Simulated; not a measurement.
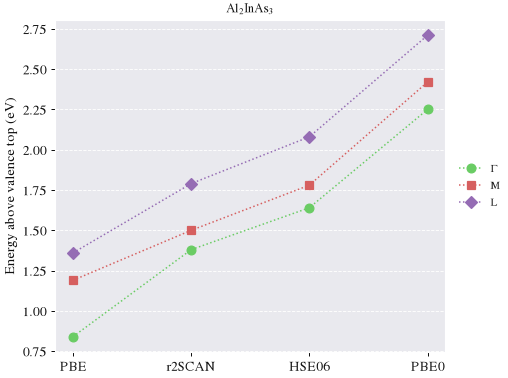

Lowest conduction level at each named k point, counted from the valence-band top at Γ, by several methods on one cell of Al2InAs3 (ordered alloy on zincblende lattice), space group P3m1 (No. 156), 6 atoms in the cell, relaxed with r2SCAN; a = 4.113 Å, c = 10.091 Å (hexagonal axes). All runs are without spin-orbit coupling and carry no moments.

### Does HSE06 shift these levels rigidly from PBE?

The shifts are +0.80 eV at Γ, +0.59 eV at M and +0.72 eV at L, and at points that aren't plotted +0.72 eV (A), +0.69 eV (K) and +0.81 eV (H): over the named points that both runs hold, a spread of 0.22 eV on a mean of 0.72 eV, so one shift describes them only roughly.

### How do the methods rank at Γ?

From low to high: PBE 0.84, r2SCAN 1.38, HSE06 1.64, PBE0 2.25 eV.

### Do the methods agree on which of these conduction levels is lowest?

Yes: all put it at Γ.

```csv
method,program,Γ (eV),M (eV),L (eV)
PBE,unnamed code,0.84,1.19,1.36
r2SCAN,unnamed code,1.38,1.50,1.79
HSE06,unnamed code,1.64,1.78,2.08
PBE0,unnamed code,2.25,2.42,2.71
```

Settings. PBE: built-in PAW set, 12×12×4 k mesh, 420 eV cutoff, Fermi-Dirac smearing of 0.02 eV. r2SCAN: built-in PAW set, 12×12×4 k mesh, 500 eV cutoff, fixed occupations. HSE06: built-in PAW set, 6×6×2 k mesh, 420 eV cutoff, fixed occupations. PBE0: built-in PAW set, 6×6×2 k mesh, 420 eV cutoff, fixed occupations.

Spin-orbit coupling is left out, which matters for In and As. The cell was built by a generator and needn't be a form met in nature. r2SCAN, HSE06 and PBE0: the PAW data sets were made with another functional. LDA, GGA and most meta-GGA functionals understate gaps. HSE06 and PBE0: the k mesh is thin for exact exchange.

Wall-clock times with 6 atoms in the input: PBE band structure, 4.8 s; r2SCAN single point, 6.4 s; HSE06 single point, 61 s; PBE0 single point, 64 s. They ran on 4 threads of AMD EPYC 9B45 (Zen 5). Launch command: `dft run input.yaml --threads 4 --pin off --max-ram 6451MiB --backend cpu --events-out ev --progress --plain --runs-dir out`. Each time covers all that its run computed. The hosts were shared with other jobs. The program was a development build.
